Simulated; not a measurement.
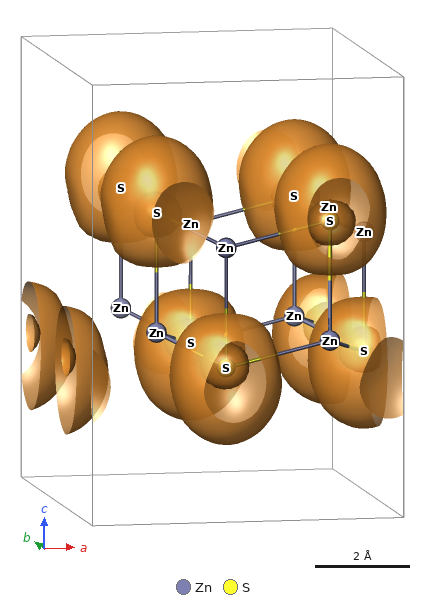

*ZnS. Isosurface of the electron localisation function at 0.65 (orange), seen slightly off an axis. Core shells and regions of very low density are left out. Sticks mark near contacts.*

A structure generated by program, which may or may not match a known phase; changed on purpose from its base cell (the structure that the rattled cell fell into).

Theory: DFT PBE, scalar-relativistic, plane waves, PAW.

In a PAW calculation such maps are meaningful between the atoms, not at the nuclei.

> What do the ELF domains correspond to?

The surface consists of four regions wrapped around S (the valence shell of each), counted in one cell of 8 atoms. Counts are for one cell; the picture repeats the cell along the surface. Along the contacts the grid gives the following. Zn–S (2.33 Å): the ELF peaks at about 0.90 in the valence shell of S, 0.8 Å from its nucleus, and is about 0.55 at the midpoint. Zn–S (2.59 Å): the ELF peaks at about 0.85 in the valence shell of S, 0.8 Å from its nucleus, and drops to about 0.15 between the two atoms.

> Does the calculation give a band gap?

It is gapped, with a Kohn–Sham gap of 2.6 eV on the k-point mesh (the band edges may lie off the mesh, which would make the gap smaller).

Time and hardware: the PBE cell relaxation behind this (8 atoms in its input) took 4.6 min on one thread of Arm Neoverse V1, with a peak memory of 0.91 GiB. Command: `dft run input.yaml --threads 1 --pin off --max-ram 2560MiB --backend cpu --events-out ev --progress --plain --runs-dir out`. The host was shared, and the program was a development build.
